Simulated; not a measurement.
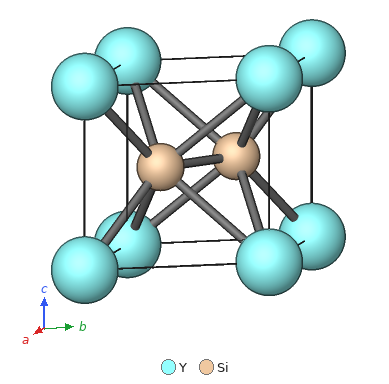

Structure drawing (ball-and-stick), viewed slightly off an axis. The edges of the simulation cell are marked.

Method: DFT, PAW plane waves, PBEsol; plane waves up to 420 eV, a 9×9×6 grid in reciprocal space, Methfessel-Paxton smearing of 0.15 eV, no spin polarisation.

Question: State the Bader charges by element.

Answer: Y +1.47 e; Si -0.74 e.

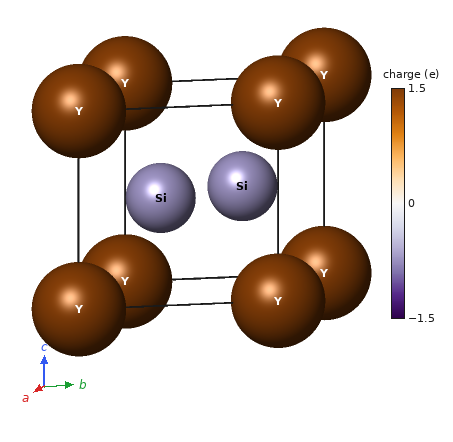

The atoms coloured by those charges.

The cell started as a generated cell, made by putting these elements into a known structure type (the compound may or may not exist in this form). The geometry was optimised with DFT, PAW plane waves, PBEsol.

Cost: the run behind this (3 atoms in its input) took 27 s on 2 threads of Arm Neoverse V1. The host was shared, so the time is rough. The program was a development build.
